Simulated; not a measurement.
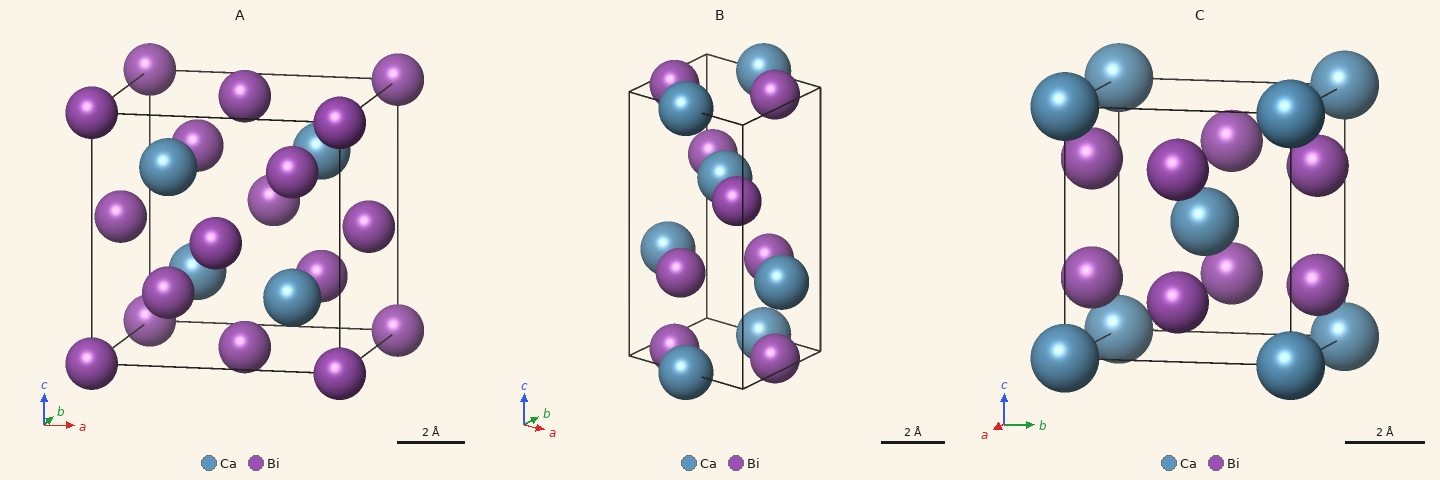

Three structures of CaBi2, each relaxed to rest (conventional cells in solid outline, small ones repeated, each panel with its own scale). Method: DFT PBE, scalar-relativistic, plane waves, PAW, without spin polarisation.

Name the structure in each panel.

A: 12 atoms a cell on a face-centred cubic lattice, F-43m; B: 9 atoms a cell on a primitive hexagonal lattice, P6_422; C: 6 atoms a cell on a body-centred orthorhombic lattice, Immm.

Rank them by energy, lowest first.

B, then C (+153 meV/atom) and A (+175 meV/atom), energies at zero smearing.

Collect the results in a table.

| panel | structure | E − E(lowest) (meV/atom) | volume (Å³/atom) | gap (eV) |
| --- | --- | --- | --- | --- |
| B | P6_422 | 0 | 31.2 | metal |
| C | Immm | 153 | 36.8 | metal |
| A | F-43m | 175 | 38.1 | metal |

Some of these may be structure types tried for this composition rather than known phases, and the most stable form need not be among them. Gaps are taken on the k-mesh or band path of each run.

Run times: 3 timed runs behind this (PBE cell relaxation; inputs of 3 to 9 atoms) took 35 s to 7.2 min of wall time each, on one thread of Arm Neoverse V1 or Arm Neoverse V2. The hosts were shared with other jobs. The program was a development build.
